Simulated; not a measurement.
**Y$_{5}$N: density, localisation and related maps**

Input

```
crystal:
  lattice:
    - [0.0, 4.5143938914, 4.5143938914]
    - [4.5143938914, 0.0, 4.5143938914]
    - [4.5143938914, 4.5143938914, 0.0]
  atoms:
    - { symbol: "Y", position: [0.1241206078, 0.1241206078, 0.6276381766] }
    - { symbol: "Y", position: [0.1241206078, 0.6276381766, 0.1241206078] }
    - { symbol: "Y", position: [0.1241206078, 0.1241206078, 0.1241206078] }
    - { symbol: "Y", position: [0.6276381766, 0.1241206078, 0.1241206078] }
    - { symbol: "Y", position: [0.75, 0.75, 0.75], spin: 0.39 }
    - { symbol: "N", position: [0.5, 0.5, 0.5], spin: -0.21 }
basis:
  ecutwfc: 420
kpoints:
  mp_grid: { grid: [8, 8, 8] }
hamiltonian:
  xc: pbe
scf:
  occupations: { method: gaussian, width: 0.1 }
output:
  forces: true
  stress: true
  eigenvalues: true
  populations: true
  write_density: true
  write_potential: true
  elf: true
  volumetric_format: npy
magnetization:
  spin_polarized: true
relax:
  adjacent_minimum: "off"
  f_tol: 0.01
  max_steps: 80
  cell: { stress_tol: 0.05 }
```

Command:

```sh
dft run input.yaml --threads 1 --pin off --max-ram 2560MiB --backend cpu --events-out ev --progress --plain --runs-dir out
```

Below, planes, directions and counts refer to the conventional cell (a = 9.04 Å, b = 9.04 Å, c = 9.04 Å, α = 90.00°, β = 90.00°, γ = 90.00°).

The fields are those of the run's last geometry, not of the input's.

Space group F-43m; a structure generated by program, which may or may not match a known phase; spin-polarised.

Method: DFT PBE, scalar-relativistic, plane waves, PAW.

Core electrons are frozen (PAW), and the valence fields are smoothed inside the atomic spheres.

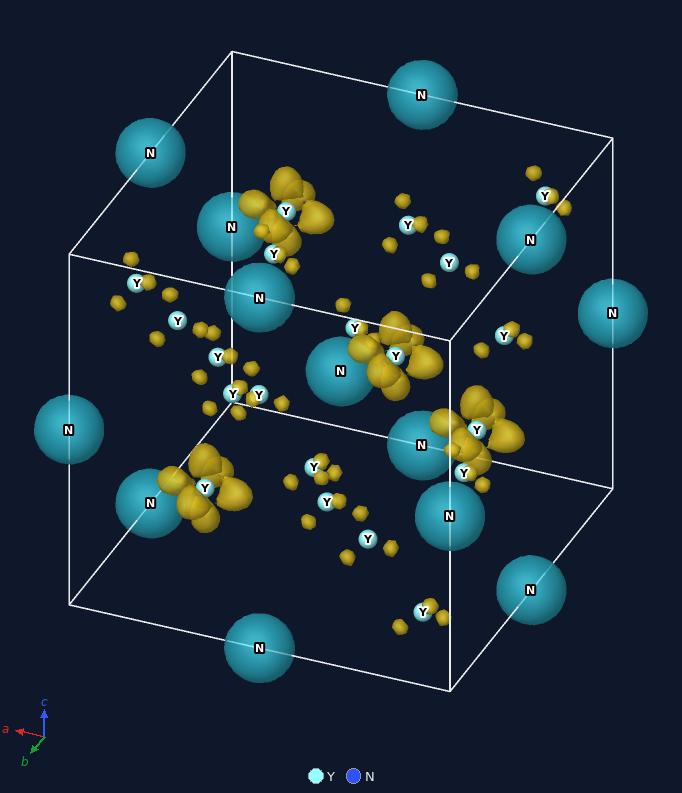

Figure 1. Isosurfaces of the spin density (up minus down) at +0.03 (yellow) and −0.03 e/Å³ (cyan), seen at an oblique angle.

Where is the spin, and how is it ordered?

Answer. The largest spin moments sit on Y: +0.3 μB (×4) in one cell of 24 atoms, with smaller moments on other sites: Y (up to +0.11 μB) and N (up to −0.20 μB): parallel moments on the main sites in this solution. The cell of the calculation (6 atoms) carries 1.2 μB of net spin moment.

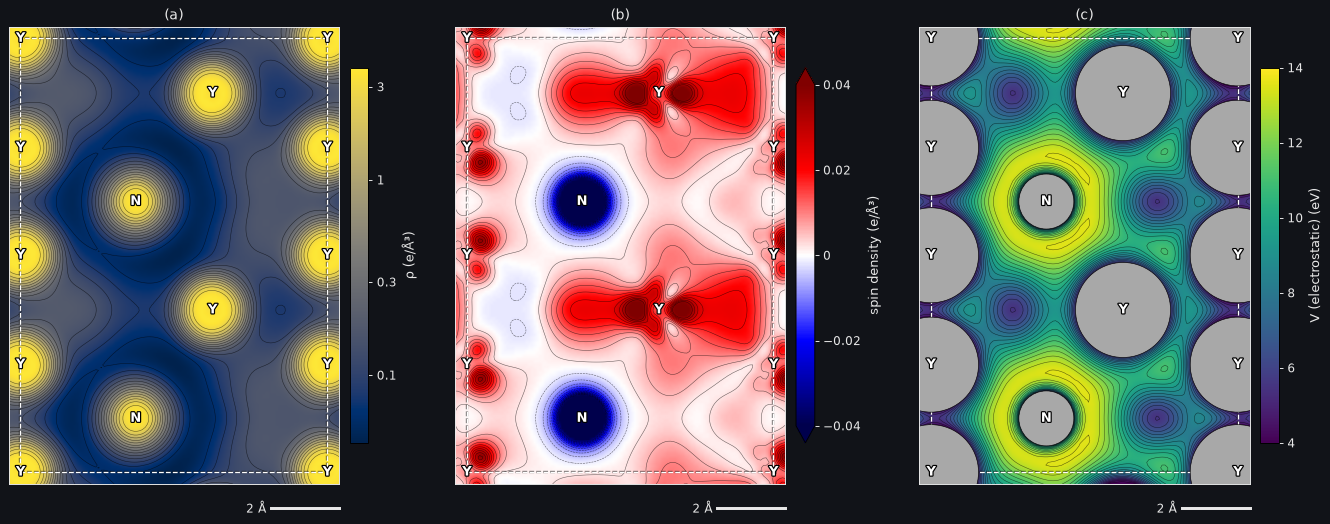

Figure 2. (a) valence pseudo-density; (b) magnetisation density (up minus down); (c) electrostatic potential (local pseudopotential plus Hartree) felt by an electron on the (101) plane of the conventional cell. Grey discs cover the atomic cores in the potential map.

Describe what can be read from this map.

Answer. The plane passes through Y and N nuclei. Y–Y (3.17 Å): the density is about 0.15 e/Å³ at the midpoint. Y–N (3.75 Å): ρ is about 0.06 e/Å³ halfway. Y–Y (3.22 Å): the density is about 0.14 e/Å³ at the midpoint. Y–N (3.91 Å): ρ at the midpoint is about 0.04 e/Å³. Between the atoms the lowest density in this plane is 0.04 e/Å³.

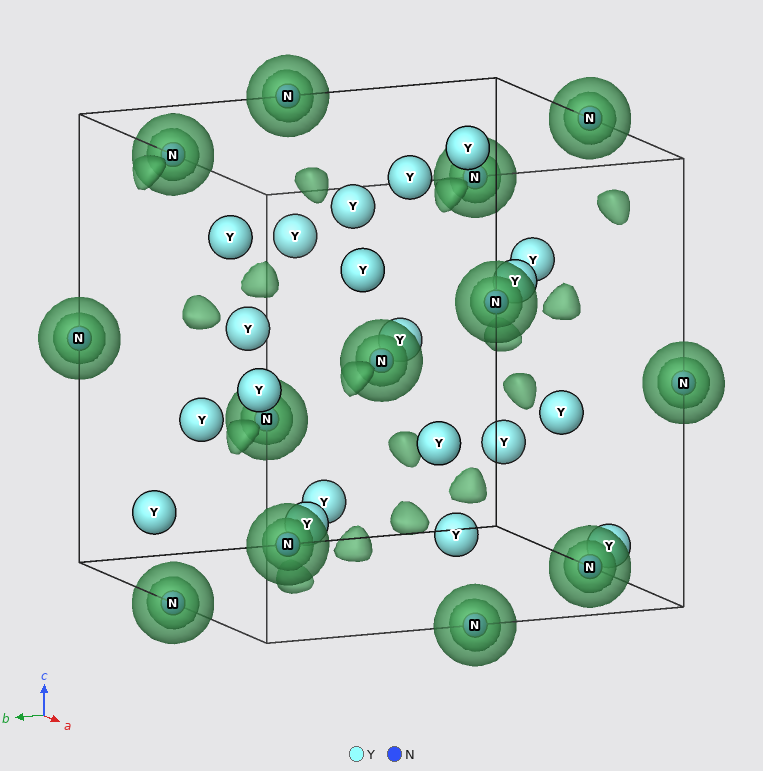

Figure 3. Isosurface of the electron localisation function at 0.8 (green), seen at an oblique angle. Core shells and regions of very low density are left out.

Describe the localisation domains.

Answer. The ELF exceeds this value in four regions wrapped around N (the valence shell of each) and 16 pockets between the atoms, centred on no nucleus (multi-centre or interstitial), counted in one cell of 24 atoms. Regions shared between cells count once.


Y–Y (3.17 Å): the ELF is about 0.15 at the midpoint: no shared electron pair shows on this line. Y–N (3.75 Å): the ELF is about 0.15 at the midpoint: no shared electron pair shows on this line.

Does the calculation make it a metal, or give it a gap?

Answer. It is gapless in this calculation (a metal or semimetal).

The PBE cell relaxation behind this (6 atoms in its input) took 12 min of wall time on one thread of AMD EPYC (Zen 3), with a peak memory of 0.64 GiB. The host was shared, and the program was a development build.
